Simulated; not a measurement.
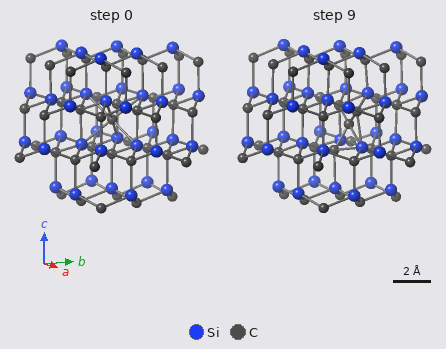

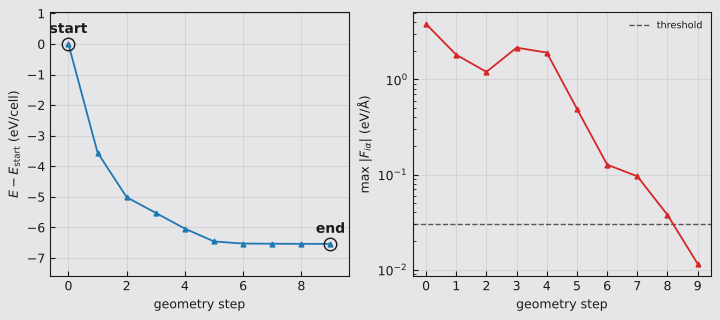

First and last geometry of a relaxation of a defect cell of composition Si96C97 (cell charge +2), with the history of the run. A ball-and-stick model of the atoms within 5.8 Å of the atom that moves most (axes of the cell of the calculation (origin shifted)), seen slightly off an axis.

Method: DFT, PBEsol, PAW, plane waves. Settings: plane-wave cutoff 420 eV; k-point mesh 1 × 1 × 1; mesh shifted by (0.25, 0.25, 0.25); no spin polarisation; atoms relaxed in a fixed cell; force threshold 0.03 eV/Å; at most 80 steps.

Read the history and describe the run.

Answer. It converged. Over 9 geometry steps the energy falls by 6.536 eV per cell of the calculation. The largest force component goes from 3.8 to 0.011 eV/Å. The largest move is that of a C atom, 0.85 Å along [0 2 −1]. By element the largest moves are C 0.85 Å, Si 0.18 Å. The cell doesn't change. Some distances before and after: C–C 1.928 → 2.845 Å, C–Si 2.176 → 2.855 Å, C–C 1.887 → 1.625 Å, C–C 1.860 → 1.631 Å. Near contacts open, among them: C–Si (2.18 → 2.85 Å), C–Si (2.19 → 2.86 Å). Bond angles that change, for instance: C–Si–C 126.7° → 100.5°, C–Si–C 126.3° → 100.4°, C–Si–C 125.4° → 100.4°. Cost: 30 s on 1 × NVIDIA GB300 Max-Q with 8 threads of Arm Neoverse-V2, peak memory 2.6 GiB.

Limits of the set-up: the cell is charged, on a uniform background, and energies carry no finite-size correction.
